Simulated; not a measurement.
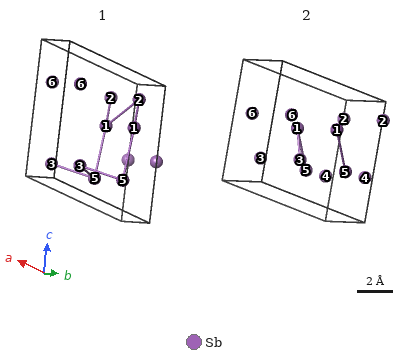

Two geometries of a crystal of Sb (built on the random type) (coarse preliminary run), drawn at one scale. One is the start of a relaxation, the other its converged end. Style: ball-and-stick. Shown: the cell of the calculation, repeated 1 × 2 × 1 with one cell outlined, from a free direction.

Computed with DFT PBE, scalar-relativistic, plane waves, PAW. (plane-wave cutoff 420 eV; k-point mesh 4 × 4 × 4; occupations gaussian; smearing width 0.1 eV; no spin polarisation; cell and atoms relaxed; force threshold 0.04 eV/Å; at most 70 steps)

Question: Which geometry has the lower energy?

Answer: Structure 1 is the relaxed one. Case: random cell without symmetry. The largest moves relative to the cell, 1.81 Å, are those of Sb2 and Sb4. Sb2 goes roughly along [3 1 0]. Cell: a 6.724 → 6.560 Å (−2.4 %), b 5.093 → 4.307 Å (−15.4 %), c 7.577 → 8.301 Å (+9.6 %), α 68.9° → 74.6°, β 73.7° → 67.5°, γ 98.5° → 90.3°. Volume −7.0 %. Some distances before and after: Sb1–Sb2 5.335 → 2.920 Å, Sb1–Sb2 (another image) 5.000 → 2.929 Å, Sb1–Sb3 1.901 → 3.916 Å, Sb5–Sb6 4.922 → 3.094 Å. New near contacts form: Sb1–Sb2 (5.00 → 2.93 Å), Sb1–Sb2 (5.33 → 2.92 Å), Sb4–Sb6 (3.63 → 2.94 Å), Sb5–Sb6 (4.92 → 3.09 Å). Near contacts open: Sb1–Sb3 (1.90 → 3.92 Å). Bond angles that change, for instance: Sb4–Sb1–Sb5 111.6° → 88.8°, Sb1–Sb4–Sb6 70.6° → 90.5°, Sb2–Sb6–Sb4 92.8° → 107.5°. The space group stays P1 (No. 1). Over 21 accepted moves (23 points after the start) the energy falls by 2523 meV per atom. The largest force component goes from 36 to 0.03 eV/Å. The pressure goes from 28.86 to 0.09 GPa. The line search rejected the trial step at point 21 of the run, counted from 0. The SCF was repeated once at an unchanged geometry on a basis and grid sized afresh for the cell, which shifted the energy by 1.0 meV per atom at most. The run took about 9 core-minutes on a shared host.
